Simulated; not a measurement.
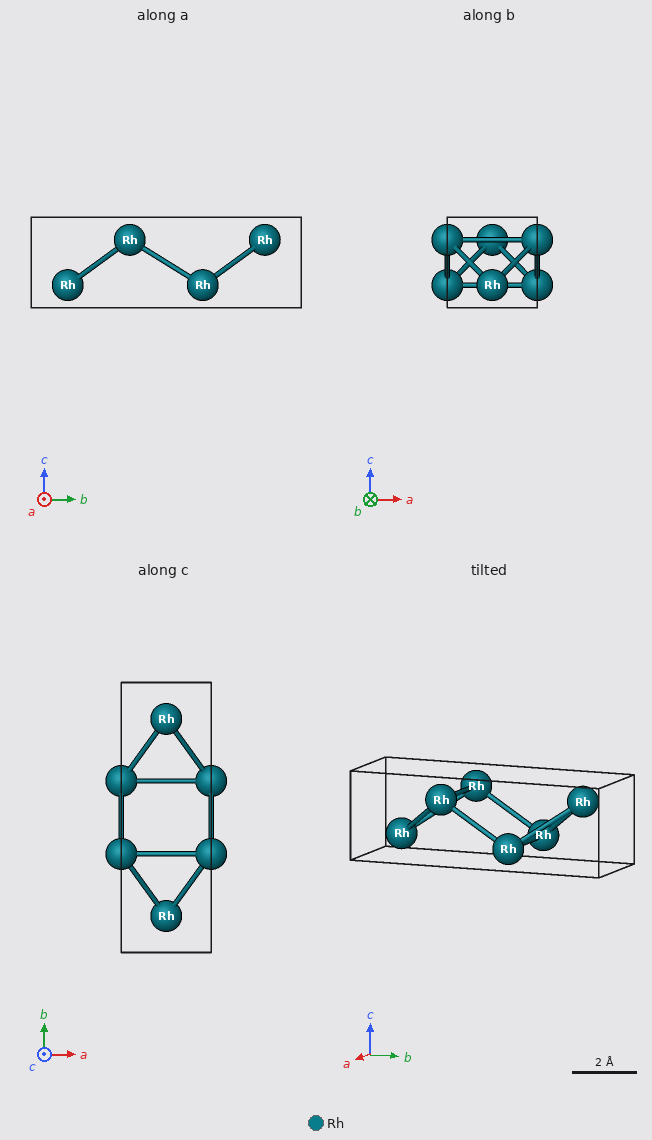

Ball-and-stick model, viewed along the a axis, along the b axis, along the c axis and slightly off an axis. Lines trace the edges of the conventional unit cell.

Lattice parameters: a = 2.816 Å, b = 8.468 Å, c = 2.838 Å, α = 90.00°, β = 90.00°, γ = 90.00°. Put a along x and b in the xy plane.

### Record the structure as a POSCAR file, with free fractional coordinates to two decimals.

```
Rh
1.0
     2.816    0.000    0.000
     0.000    8.468    0.000
     0.000    0.000    2.838
Rh
4
Direct
  0.00 0.64 0.25
  0.50 0.86 0.75
  0.50 0.14 0.25
  0.00 0.36 0.75
```

It goes back to a structure type filled with this element by a generator (whether the element takes this form wasn't checked). Earlier steps of the study may have refined or changed the cell and positions. The program was used for an electronic-structure calculation on it.

At this level of theory the cell isn't at rest (stretched, at -12 GPa), so its distances can differ from those at equilibrium, the more so the softer the solid.

The BLYP equation of state behind this (2 atoms in its input) needed 7.3 s (wall time) on 2 threads of Intel Xeon Platinum 8488C (Sapphire Rapids). The host was shared with other jobs. The program was a development build.
